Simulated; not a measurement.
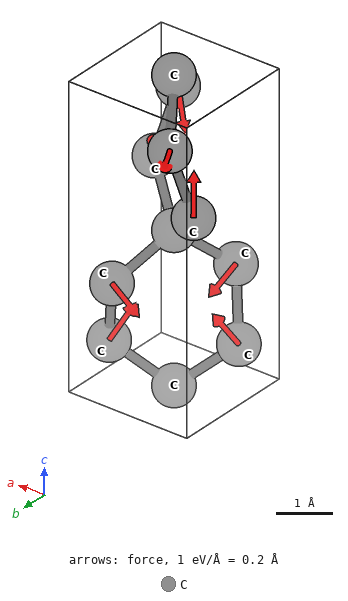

Starting geometry of solid C (a generated structure, set up in P-4c2) (coarse preliminary run) with the computed forces as red arrows. Style: ball-and-stick. Shown: the cell of the calculation, from a free direction.

These are results of DFT PBE, scalar-relativistic, plane waves, PAW, not measurements. Set-up: plane-wave cutoff 420 eV; k-point mesh 6 × 6 × 4; occupations gaussian; smearing width 0.1 eV; no spin polarisation; cell and atoms relaxed; force threshold 0.04 eV/Å; at most 70 steps.

> Is this structure relaxed? If not, where do the atoms go?

It isn't relaxed: the largest force vector, on C atoms, is 4.45 eV/Å. The atoms end up moving mostly along the starting forces (cosine between the two patterns 0.92). The largest moves relative to the cell, 0.14 Å, are those of C atoms. The drawn cell changes as follows: a = b 2.715 → 2.861 Å (+5.4 %), c 6.514 → 7.169 Å (+10.1 %); the volume changes by +22.3 %. Among the contacts that change: C–C 1.584 → 1.897 Å, C–C 1.489 → 1.573 Å, C–C 1.540 → 1.502 Å, C–C 1.499 → 1.523 Å. Among the angles between lasting bonds that change: C–C–C 104.6° → 93.4°, C–C–C 86.6° → 94.2°, C–C–C 112.0° → 118.1°. The space group stays P-4c2 (No. 116). The energy falls by 485 meV per atom in 8 accepted moves (10 points after the start). The largest force component goes from 3.6 to 0.028 eV/Å. Pressure: 95.58 GPa at the start and 0.12 GPa at the end. The SCF was repeated twice at an unchanged geometry on a basis and grid sized afresh for the cell, which shifted the energy by 14.4 meV per atom at most. The run took 50 s on 1 thread of Arm Neoverse V1, on a shared host, peak memory 0.33 GiB.
